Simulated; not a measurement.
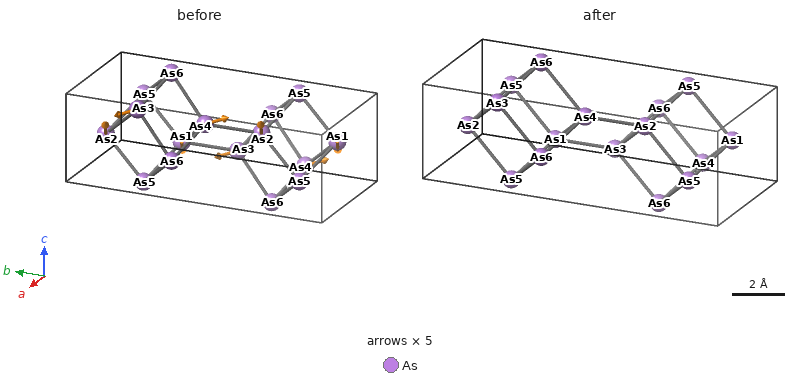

The structure of solid As (a generated structure, set up in Cmmm) (coarse preliminary run) before (left) and after (right) a relaxation, at one scale. The orange arrows give the displacements (the part carried along by the change of the cell is left out), 5 times their true length.

A ball-and-stick model of the conventional cell (2 times the calculation's cell), seen from a free direction. Lengths and directions refer to the drawn axes.

Method: DFT PBE, scalar-relativistic, plane waves, PAW. (plane-wave cutoff 420 eV; k-point mesh 4 × 4 × 6; occupations gaussian; smearing width 0.1 eV; no spin polarisation; cell and atoms relaxed; force threshold 0.04 eV/Å; at most 70 steps)

### What changed between the two?

After 7 accepted moves (9 points after the start) the energy has fallen by 4.813 eV per cell of the calculation. Largest force component: 3.9 eV/Å at the start, 0.01 eV/Å at the end. The pressure goes from 46.11 to −0.17 GPa. The SCF was repeated twice at an unchanged geometry on a basis and grid sized afresh for the cell, which shifted the energy by 33.6 meV per cell of the calculation at most. The largest moves relative to the cell, 0.24 Å, are those of As1, As2, As3 and As4. As2 goes roughly along [−3 1 0]. The drawn cell changes as follows: a 5.117 → 5.500 Å (+7.5 %), b 10.914 → 12.576 Å (+15.2 %), c 3.637 → 3.906 Å (+7.4 %); the volume changes by +33.0 %. Near-neighbour distances that change, for instance: As1–As2 3.084 → 3.735 Å, As1–As4 2.167 → 2.758 Å, As1–As2 (another image) 3.232 → 3.758 Å, As1–As5 2.384 → 2.702 Å. Bond angles that change, for instance: As3–As6–As4 80.6° → 87.4°, As6–As4–As6 99.4° → 92.6°, As1–As4–As6 94.7° → 89.9°. The space group, which depends on the tolerance, stays Cmmm (No. 65).

Cost: the PBE cell relaxation behind this (6 atoms in its input) took 91 s of wall time on one thread of Arm Neoverse V2, with a peak memory of 0.46 GiB. Launch command: `dft run input.yaml --threads 1 --pin off --max-ram 2560MiB --backend cpu --events-out ev --progress --plain --runs-dir out`. The host was shared, so the time is rough. The program was a development build.
